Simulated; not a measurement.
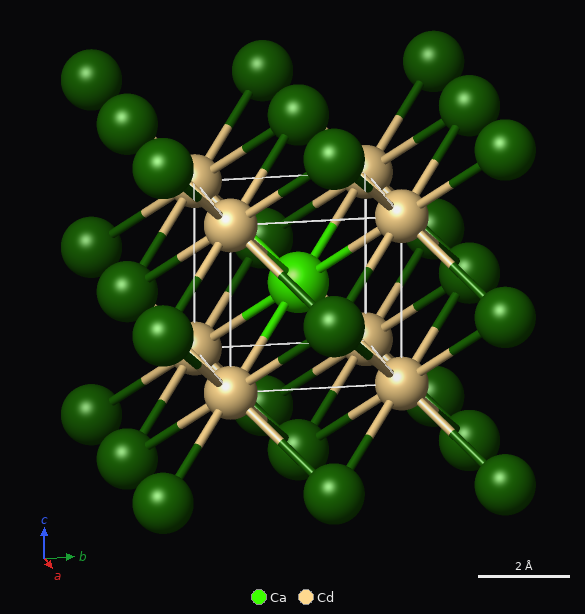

Ball-and-stick representation of a periodic structure, projected slightly off an axis. The parallelepiped is the unit cell. The bonded neighbours beyond the faces are included, in fainter colours. Cell: a = 3.86 Å, b = 3.86 Å, c = 3.83 Å, α = 90.00°, β = 90.00°, γ = 90.00°.

The structure comes from a structure type filled with these elements by a generator (whether the compound takes this form wasn't checked). Earlier steps of the study may have refined or changed the cell and positions. It was run through an electronic-structure code as a DFT input.

### Explain the picture.

The solid is CaCd. Strictly the space group is P4/mmm (No. 123, within 0.01 Å). It is a distorted form of a primitive cubic structure, space group Pm-3m (No. 221) within 0.25 Å: caesium chloride (CsCl, B2) type. The cell comprises 1 formula unit: 1 Ca, 1 Cd. Around each Ca lie eight Cd in a cubic arrangement at about 3.3 Å. Each Cd atom is coordinated by eight Ca in a cubic arrangement at about 3.3 Å. The bonds build a three-dimensional framework.

Level of theory and settings: unnamed code, DFT LDA, scalar-relativistic, plane waves, PAW, plane waves up to 420 eV, a 14×14×16 k-point grid, Gaussian smearing of 0.1 eV, no spin polarisation.

### How large a gap does the method give, if there is one?

No gap: in this calculation bands cross the Fermi level.

### List the Bader charges.

Ca +1.18 e; Cd -1.18 e.

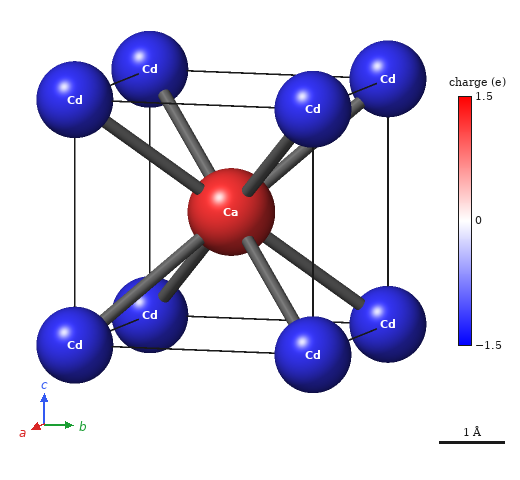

The atoms coloured by those charges. The run's cell of 2 atoms is drawn.

### Is this the optimised geometry for these settings?

No. All forces vanish to within 0.01 eV/Å. The pressure is -3.8 GPa, so the cell would contract.

The LDA single point behind this (2 atoms in its input) took 35 s of wall time on one thread of Arm Neoverse V2, with a peak memory of 0.63 GiB. Command: `dft run input.yaml --threads 1 --pin off --max-ram 2560MiB --backend cpu --events-out ev --progress --plain --runs-dir out`. The host was shared with other jobs. The program was a development build.
